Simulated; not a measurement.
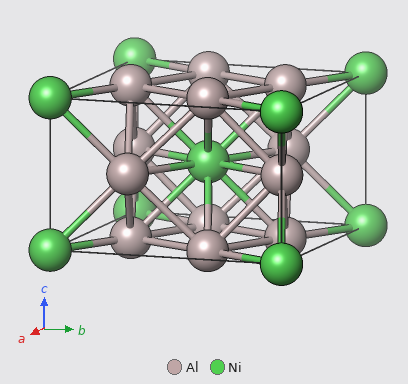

Shown here is a ball-and-stick view of the crystal, taken slightly off an axis. The outline marks the conventional unit cell. Cell: a = 6.16 Å, b = 6.16 Å, c = 3.87 Å, α = 90.00°, β = 90.00°, γ = 90.00°.

The structure comes from a structure type filled with these elements by a generator (whether the compound takes this form wasn't checked). Earlier steps of the study may have refined or changed the cell and positions. A calculation with the program used it as input.

State composition, symmetry and coordination.

The formula is Al4Ni. Its lattice is body-centred tetragonal, its space group I4/m (No. 87). Content of the cell: 8 Al, 2 Ni (Z = 2). Each Al atom is coordinated by nine Al and three Ni in a cuboctahedral arrangement (about 2.7 to 2.8 Å to Al, 2.7 Å to Ni). Around each Ni lie twelve Al in a cuboctahedral arrangement at about 2.7 Å. The bonds build a three-dimensional framework.

Run with DFT PBE, scalar-relativistic, plane waves, PAW and these settings: plane waves up to 420 eV, k-points about 0.16 Å⁻¹ apart, Gaussian smearing of 0.1 eV, no spin polarisation (a spin-restricted run, not always the ground state).

What does the calculation say: metal or gapped?

No gap: in this calculation bands cross the Fermi level.

Predict the Bader charges.

Al +0.28 e; Ni -1.12 e.

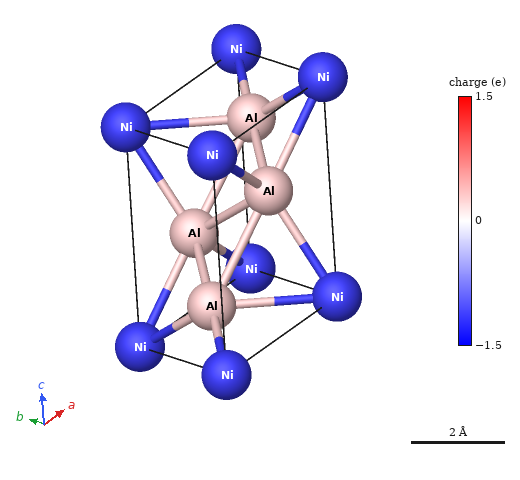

The atoms coloured by those charges. The run's cell of 5 atoms is drawn in a reduced setting, so axes and origin can differ from the first picture.

Do the forces and the stress vanish for this geometry?

Yes. All forces vanish to within 0.01 eV/Å. The pressure is 0.0 GPa, close to zero.

The PBE single point behind this (5 atoms in its input) took 1.8 min of wall time on one thread of Arm Neoverse V2, with a peak memory of 0.77 GiB. Command: `dft run input.yaml --threads 1 --pin off --max-ram 2560MiB --backend cpu --events-out ev --progress --plain --runs-dir out`. The host was shared, so the time is rough. The program was a development build.
